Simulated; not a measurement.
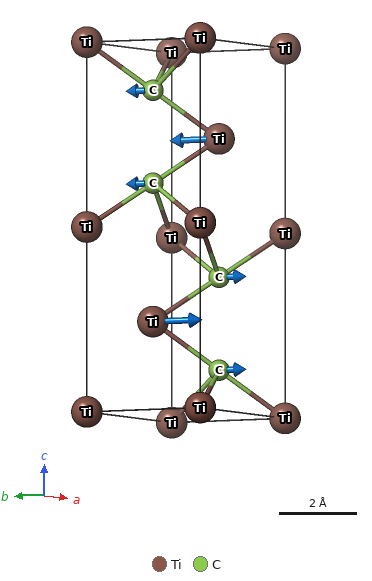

Phonons of solid TiC (a generated structure), space group P6₃/mmc (No. 194), at the zone centre. The optical levels lie at 184 (×2), 196 (×2), 270 (×2), 297, 307, 425, 449, 520, 538 (×2), 548 (×2), 604, 610 (×2), 641 (×2), 655 cm⁻¹. One mode is drawn. Displacements are drawn as blue arrows; their common scale and sign are arbitrary. Style: ball-and-stick. Shown: the cell of the calculation, from a free direction.

Theory: DFT PBE, scalar-relativistic, plane waves, PAW. Set-up: plane-wave cutoff 420 eV; k-point mesh 12 × 12 × 4; occupations fermi dirac; smearing width 0.15 eV; no spin polarisation.

The frequencies depend somewhat on the k-mesh and the smearing.

Which of these frequencies is the drawn mode's?

Answer. The level at 196 cm⁻¹. This is the E₂g mode (doubly degenerate; one member of the set is drawn), optical level 2 of 14, counted from below, Raman-active by symmetry. The Ti (2a) atoms stay at rest; atoms of one kind move against one another, with no net shift of any sublattice; the kinetic energy is shared as Ti 88 %, C 12 %.

Cost: a run of the PBE phonon calculation behind this took 8.2 min on 4 threads of Arm Neoverse V1, with a peak memory of 2.8 GiB. Launch command: `dft run input.yaml --threads 4 --pin off --max-ram 8192MiB --backend cpu --events-out ev --progress --plain --runs-dir out`. The host was shared, and the program was a development build.
